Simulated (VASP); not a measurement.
# NbTe$_{2}$ (slab): what the fields show

```cif
data_structure
_symmetry_space_group_name_H-M 'P 1'
_symmetry_Int_Tables_number 1
_cell_length_a 3.5223
_cell_length_b 3.5764
_cell_length_c 32.0000
_cell_angle_alpha 90.000
_cell_angle_beta 90.000
_cell_angle_gamma 119.501
_cell_volume 350.84
loop_
_atom_site_label
_atom_site_type_symbol
_atom_site_fract_x
_atom_site_fract_y
_atom_site_fract_z
_atom_site_occupancy
Nb1 Nb 0.00000 0.00000 0.50000 1
Te1 Te 0.33135 0.66270 0.55916 1
Te2 Te 0.66865 0.33730 0.44084 1
```

Changed on purpose from its base cell (strain along x -0.020, atoms relaxed).

The calculation used VASP 6.6.1, Kohn-Sham DFT of a periodic cell, PBE with D3(BJ), VASP PAW PBE potentials, recommended.

In a PAW calculation such maps are meaningful between the atoms, not at the nuclei.

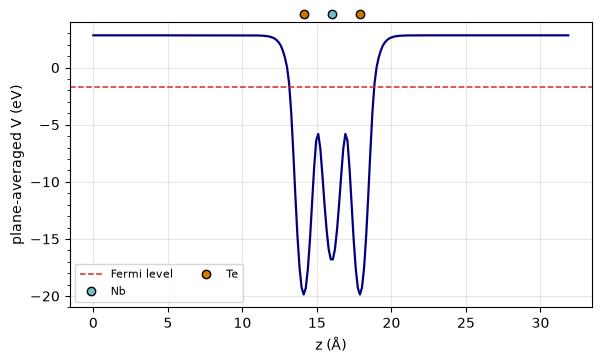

Figure 1. Plane average of the electrostatic potential energy of an electron across the slab. Circles mark the heights of the atoms.

How far above the Fermi level of the calculation is the vacuum level?

Answer. 4.5 eV.

How thick is the slab, and how wide the vacuum?

Answer. The outermost nuclei are 3.8 Å apart, in 3 atomic planes; the rest of the cell's height, 28.2 Å, is vacuum.

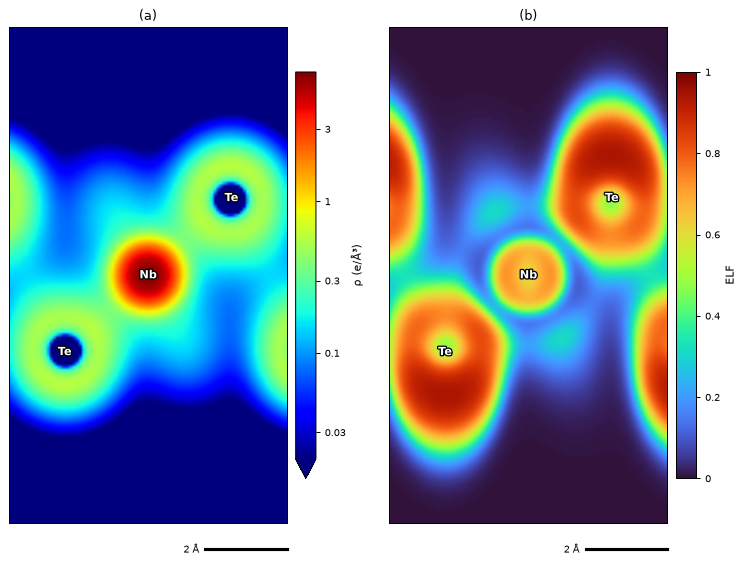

Figure 2. (a) valence electron density; (b) electron localisation function on the (110) plane of the calculation cell, a cut from vacuum to vacuum.

Describe what can be read from this map.

Answer. Atoms in the plane: Nb and Te. Nb–Te (2.79 Å): the density is about 0.38 e/Å³ at the midpoint; the ELF is about 0.50 at the midpoint. The density dies away to nearly zero in the vacuum. The features right at Nb lie inside the PAW spheres, where the map follows smoothed inner orbitals and isn't to be read closely.

Timing: the PBE+D3(BJ) single point behind this (3 atoms in its input) took 7 min of wall time on one MPI rank of Intel Xeon 6975P-C (Granite Rapids). The command was `mpirun -np 1 vasp_std > vasp.out`. The host was shared with other jobs.
